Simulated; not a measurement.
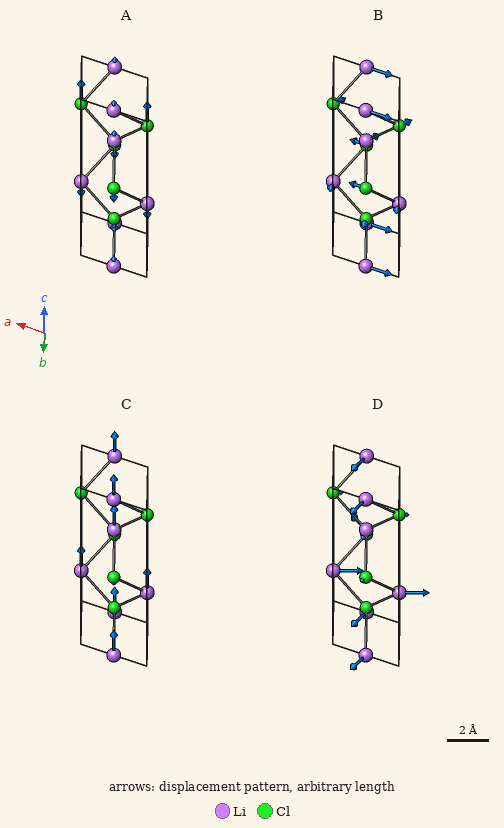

Modes of a crystal of LiCl (a generated structure), space group P6₄22 (No. 181), at the zone centre (one member of each degenerate set). The blue arrows are the displacements of the atoms (eigenvector over the root of the mass), of arbitrary overall length and sign. The picture is a ball-and-stick view of the cell of the calculation, seen from a free direction.

Level of theory: DFT PBE, scalar-relativistic, plane waves, PAW.

Frequencies are those without the non-analytic (LO–TO) term.

**Which are infrared-active and which Raman-active?**

A is E₂, Raman-active by symmetry (178 cm⁻¹). B is E₁, infrared- and Raman-active by symmetry (44 cm⁻¹). C is A₂, infrared-active by symmetry (269 cm⁻¹). D is B₂, silent by symmetry (neither infrared- nor Raman-active) (288 cm⁻¹).

Run time: the PBE phonon run behind this took 85 s of wall time on one thread of AMD EPYC 9R45 (Zen 5), with a peak memory of 1.1 GiB. The host was shared, and the program was a development build.
